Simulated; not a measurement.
This input was run:

```
crystal:
  lattice:
    - [4.5961086719, -3.9472083432, 0.0]
    - [4.5961086719, 3.9472083432, 0.0]
    - [0.0, 0.0, 5.1413622568]
  atoms:
    - { symbol: Cs, position: [0.5, 0.0, 0.4996958686] }
    - { symbol: Cs, position: [0.0, 0.5, 0.5003041314] }
    - { symbol: H, position: [0.0478275394, 0.9521724606, 0.0] }
    - { symbol: H, position: [0.3506208209, 0.6494538747, 0.7797175411] }
    - { symbol: H, position: [0.3505461253, 0.6493791791, 0.2202824589] }
    - { symbol: H, position: [0.9521724606, 0.0478275394, 0.0] }
    - { symbol: H, position: [0.6493791791, 0.3505461253, 0.7797175411] }
    - { symbol: H, position: [0.6494538747, 0.3506208209, 0.2202824589] }
    - { symbol: Pt, position: [0.5, 0.5, 0.0] }
kpoints:
  mp_grid: { grid: [6, 6, 6] }
  band_path:
    path:
      - [0.0, 0.0, 0.0]
      - [0.5, 0.5, 0.0]
      - [0.5656090799, 0.4343909201, 0.0]
      - [0.4343909201, -0.4343909201, 0.0]
      - [0.0, 0.0, 0.5]
      - [0.4343909201, -0.4343909201, 0.5]
      - [0.5656090799, 0.4343909201, 0.5]
      - [0.5, 0.5, 0.5]
      - [0.5, 0.0, 0.0]
    npoints: 1
hamiltonian:
  xc: r2scan
  dispersion: rvv10
scf:
  occupations: { method: fermi_dirac, width: 0.03 }
  n_extra_bands: 6
output:
  forces: true
  stress: true
  eigenvalues: true
```

Run as:
```bash
dft run input.yaml --threads 4 --pin off --max-ram 4608MiB --backend cpu --events-out ev --progress --plain --runs-dir out
```

Predict the main features of the density of states.

There is a gap; over the k points computed it is 2.32 eV (direct among those points). The upper group of valence states starts about 1.7 eV under the valence-band top (which lies at −1.2 eV on this axis), with a gap beneath it; it holds about 12 electrons a cell. Within the window shown, the tallest peak of the filled states lies 0.4 eV under the valence-band top, at about 15 states per eV and cell.

Spin-orbit coupling is left out, which matters for Pt.

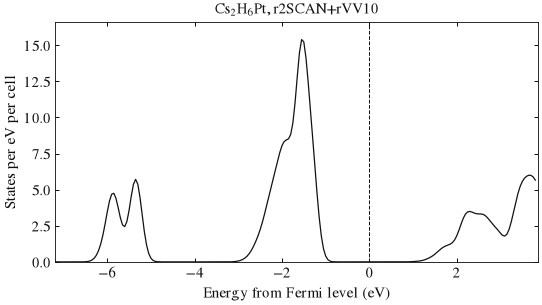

Density of states. Energies are counted from the Fermi level. The curve is built from the levels of the k mesh with Gaussians 0.3 eV wide, which also blur the band edges.

The r2SCAN+rVV10 single point behind this (9 atoms in its input) needed 19 s of wall time on 4 threads of Arm Neoverse V2. The host was shared, so the time is rough. The program was a development build.
